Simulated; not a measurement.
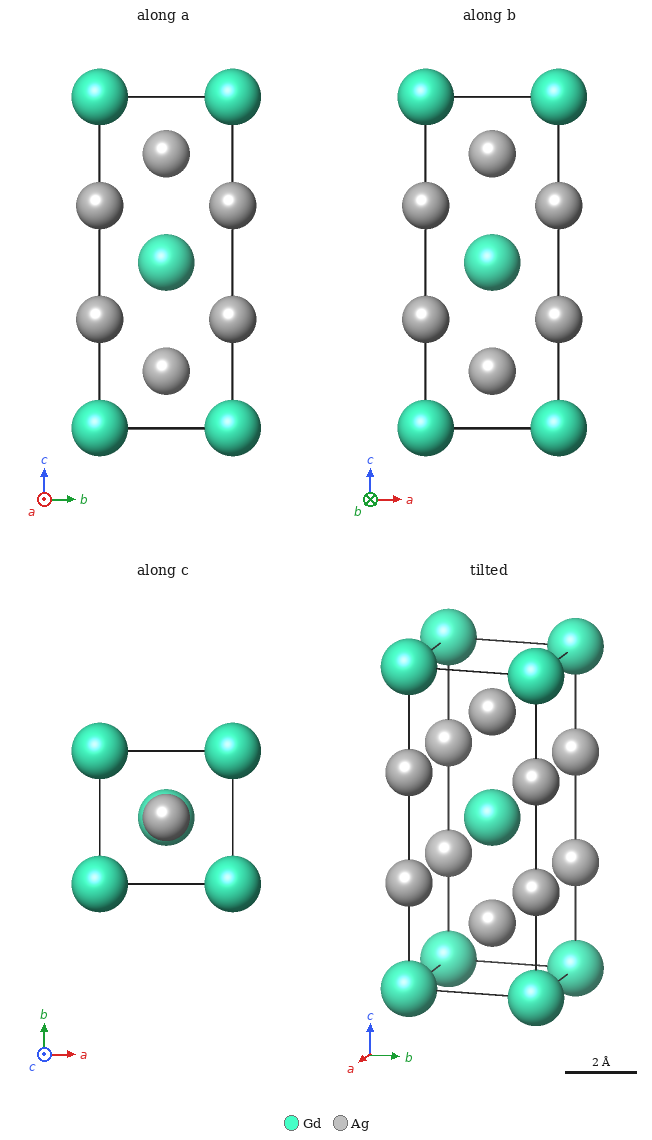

This spheres-only model is shown along the a axis, along the b axis, along the c axis and slightly off an axis. The parallelepiped is the conventional unit cell.

Lattice parameters: a = 3.748 Å, b = 3.748 Å, c = 9.328 Å, α = 90.00°, β = 90.00°, γ = 90.00°.

Q: Reconstruct the structure as a table of Wyckoff sites, with free fractional coordinates to two decimals.

A: Space group I4/mmm (No. 139).
```tsv
atom	site	x	y	z
Gd	2a	0.00	0.00	0.00
Ag	4e	0.00	0.00	0.33
```

It goes back to a structure type known for this compound. It was relaxed at fixed volume with DFT PBE+U, scalar-relativistic, plane waves, PAW.

Cost: the PBE+U fixed-volume relaxation behind this (3 atoms in its input) took 38 s of wall time on 4 threads of AMD EPYC 7R43 (Zen 3), with a peak memory of 0.89 GiB. The host was shared, and the program was a development build.
